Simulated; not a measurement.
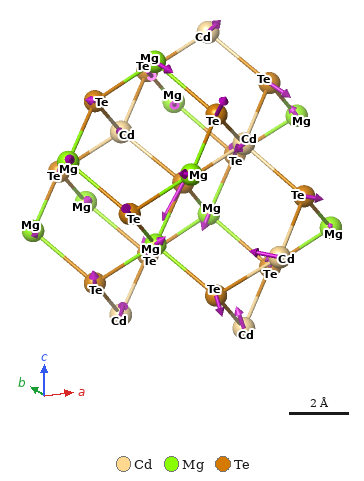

This is a relaxation of crystalline Cd12Mg20Te32 (a generated structure, set up in P1). The starting structure is drawn; purple arrows show the displacements, magnified 20 times.

Style: ball-and-stick. Shown: the atoms within 5.8 Å of the atom that moves most (axes of the cell of the calculation), slightly off an axis.

Theory: DFT, PBEsol, PAW, plane waves. Settings: plane-wave cutoff 420 eV; k-point mesh 1 × 1 × 1; mesh shifted by (0.25, 0.25, 0.25); no spin polarisation; cell relaxed at fixed shape; force threshold 0.03 eV/Å; at most 80 steps.

Describe the change and its energy.

Over 2 geometry steps the energy falls by 3.8 meV per atom. The largest force component goes from 0.38 to 0.018 eV/Å. Pressure: 0.07 GPa at the start and 0.03 GPa at the end. The largest move relative to the cell is that of a Te atom, 0.076 Å along [−1 0 −2]. Largest moves by element: Te 0.076 Å, Mg 0.057 Å, Cd 0.056 Å. The drawn cell changes as follows: a = b = c 12.916 → 12.911 Å (0.0 %); the volume changes by −0.1 %. Some distances before and after: Mg–Te 2.860 → 2.787 Å, Cd–Te 2.756 → 2.812 Å, Cd–Te 2.852 → 2.811 Å, Mg–Te 2.826 → 2.786 Å. The space group stays P1 (No. 1).

Run time: the run behind this (64 atoms in its input) took 5.3 s (wall time) on one NVIDIA GB200 GPU, with 8 threads of Arm Neoverse V2. The command was `dft run in.yaml --threads 8 --pin off --max-ram 118750MiB --runs-dir r --events-out ev --progress --plain --backend cuda --devices 0, --max-vram 170GiB`. The host was shared, and the program was a development build.
